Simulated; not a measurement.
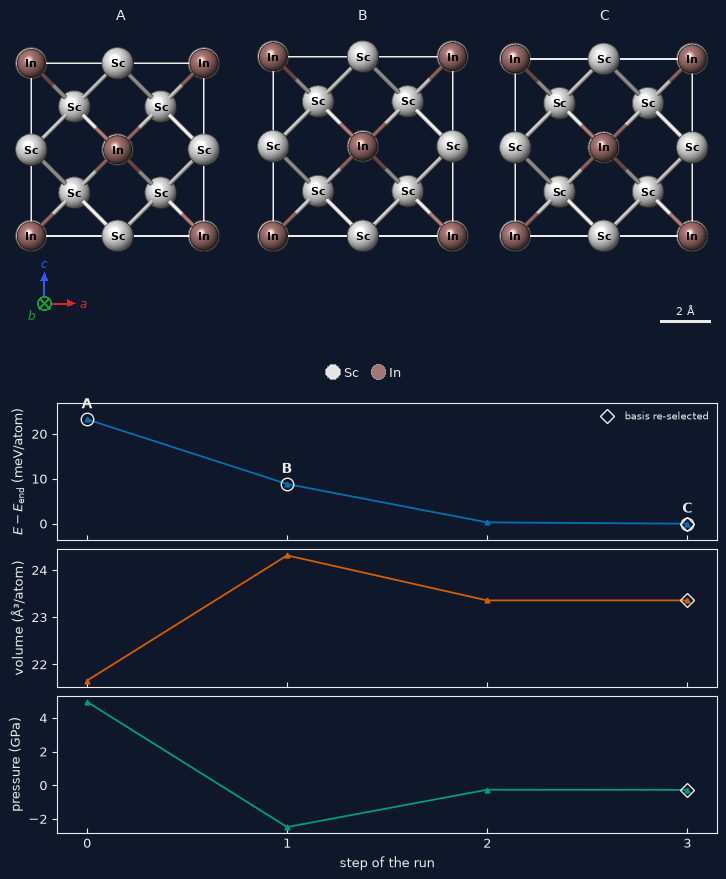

Frames of a relaxation of solid Sc3In (a generated structure, set up in Fm-3m) (coarse preliminary run), marked on the history of the run. Style: ball-and-stick. Shown: the conventional cell (4 times the calculation's cell), along the b axis. Lengths and directions refer to the drawn axes.

Level of theory: DFT PBE, scalar-relativistic, plane waves, PAW. (plane-wave cutoff 420 eV; k-point mesh 4 × 4 × 4; occupations gaussian; smearing width 0.1 eV; no spin polarisation; cell and atoms relaxed; force threshold 0.04 eV/Å; at most 70 steps)

Describe the path.

Over 2 accepted moves (3 points after the start) the energy falls by 23.2 meV per atom. All forces vanish by symmetry, so only the cell relaxes. The pressure goes from 4.96 to −0.27 GPa. At 1 point the geometry stayed and the basis and grid were re-selected for the new cell (energy shift of 0.3 meV per atom at most each time). The atoms keep their places relative to the cell (all moves are under 0.005 Å). Cell: a = b = c 7.024 → 7.203 Å (+2.5 %). Volume +7.8 %. Near-neighbour distances that change, for instance: Sc–Sc 3.041 → 3.119 Å, In–Sc 3.041 → 3.119 Å. The space group stays Fm-3m (No. 225). Cost: 5.4 s on 1 thread of Arm Neoverse V2, on a shared host, peak memory 0.35 GiB. Energy changes below include the shifts from bases selected anew. From step 0 to 1: volume +12.3 %, energy −14.4 meV per atom. From step 1 to 3: volume −3.9 %, energy −8.8 meV per atom.

| step | E − E(0), meV/atom | pressure, GPa | volume, Å³/atom | note |
| --- | --- | --- | --- | --- |
| 0 | 0.00 | 4.96 | 21.657 |  |
| 1 | -14.40 | -2.48 | 24.311 |  |
| 2 | -22.95 | -0.26 | 23.356 |  |
| 3 | -23.24 | -0.27 | 23.356 | same geometry, new basis |
